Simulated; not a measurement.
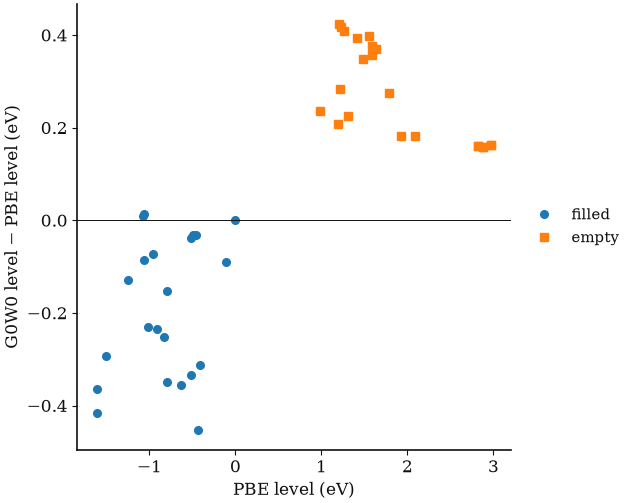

Change of each level from PBE to G0W0 against its PBE energy, both sets counted from their own valence top.

System: MoTe₂, space group R3m (No. 160), 3 atoms in the primitive cell, relaxed with r2SCAN+rVV10; a = 3.547 Å, c = 21.312 Å (hexagonal axes). Starting point: PBE, built-in PAW set, no spin polarisation, no spin-orbit coupling, 4×4×4 k mesh, 420 eV cutoff, fixed occupations. Many-body step: G0W0 with empty bands 125, screening cutoff 80 eV and frequency treatment contour deformation.

By how much does the gap open?

Answer. Over the k points that were corrected, the smallest gap goes from 0.98 eV in PBE (Z to (0.00, 0.25, −0.25)) to 1.22 eV in G0W0 (Z to (0.00, 0.25, −0.25)), a change of +0.24 eV (+24 %).

Is the correction a rigid shift of the empty levels?

Answer. Counted from the valence top, the lowest empty level moves by +0.24 eV at (0.00, 0.25, −0.25), +0.41 eV at L and +0.16 eV at Z; over the 11 points that were corrected the shifts run from +0.16 to +0.42 eV: a spread of 0.26 eV on a mean of 0.28 eV, so one scissor shift doesn't describe this level. Only two empty levels a point were corrected, so a higher one could drop under them. The top filled level also moves against the valence top, by −0.45 eV at Γ.

What are the quasiparticle weights at the band edges?

Answer. The quasiparticle weight (renormalisation factor) lies between 0.70 and 0.77 for the top filled and first empty levels.

| k point | PBE direct gap (eV) | G0W0 direct gap (eV) |
| --- | --- | --- |
| (0.00, 0.25, −0.25) | 1.44 | 1.71 |
| L | 1.67 | 2.39 |
| Z | 2.97 | 3.13 |

The k mesh is coarse (spacing up to 0.52 Å⁻¹), so the values aren't converged. Spin-orbit coupling is left out, which matters for Te and Mo. The usual form of MoTe2 is the layered 2H one (or 1T′). Bands, cutoffs and mesh are finite, so these values aren't at the basis limit.

The run behind this (3 atoms in its input) needed 95 s on 2 threads of Arm Neoverse V2, with a peak memory of 0.5 GiB. Launch command: `dft run input.yaml --threads 2 --pin off --max-ram 3686MiB --backend cpu --events-out ev --progress --plain --runs-dir out`. The host was shared, so the time is rough. The program was a development build.
